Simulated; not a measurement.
```
La As
1.0
     6.19423    0.00000   -0.17034
     0.00000   -6.19423    0.00000
    -3.01194    0.00000   -3.22874
La As
2 2
Cartesian
  0.0000 -3.0971 0.0000
  3.0971 0.0000 -0.0852
  3.0971 -3.0971 -0.0852
  0.0000 0.0000 0.0000
```

Space group C2/m; a generated structure, not necessarily the stable one; built by placing these elements on a known structure type; changed on purpose from its base cell (engineering shear strain xz -0.0550, normal strain along z +0.0700); computed pressure about −3 GPa in this cell.

These are results of an electronic-structure code, DFT PBE, scalar-relativistic, plane waves, PAW, not measurements.

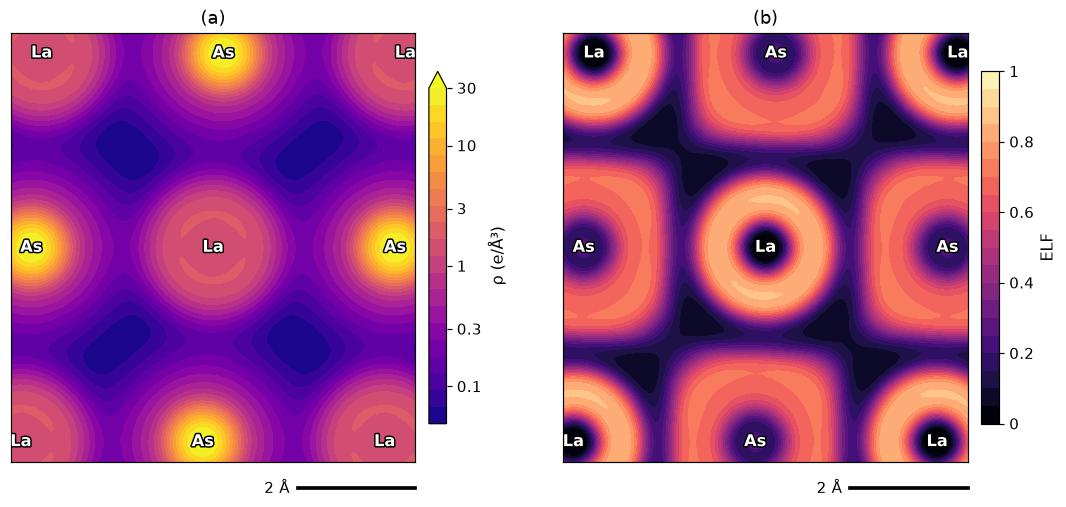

LaAs. (a) valence electron density; (b) electron localisation function on the (010) plane of the conventional cell.

> Interpret the plot.

Atoms in the plane: La and As.
La–As (3.10 Å): ρ at the midpoint is about 0.22 e/Å³; the ELF is about 0.25 at the midpoint.
La–As (3.32 Å): ρ at the midpoint is about 0.15 e/Å³; the ELF peaks at about 0.70 in the valence shell of As, 1.2 Å from its nucleus, and drops to about 0.15 between the two atoms.
Between the atoms the lowest density in this plane is 0.05 e/Å³.
The features right at La lie inside the PAW spheres, where the map follows smoothed inner orbitals and isn't to be read closely.

> Does the calculation give a band gap?

It has no gap at the Fermi level in this calculation.

Cost: the PBE single point behind this (2 atoms in its input) took 18 s of wall time on 2 threads of Arm Neoverse V1, with a peak memory of 0.67 GiB. The command was `dft run input.yaml --threads 2 --pin off --max-ram 5120MiB --backend cpu --events-out ev --progress --plain --runs-dir out`. The host was shared, so the time is rough. The program was a development build.
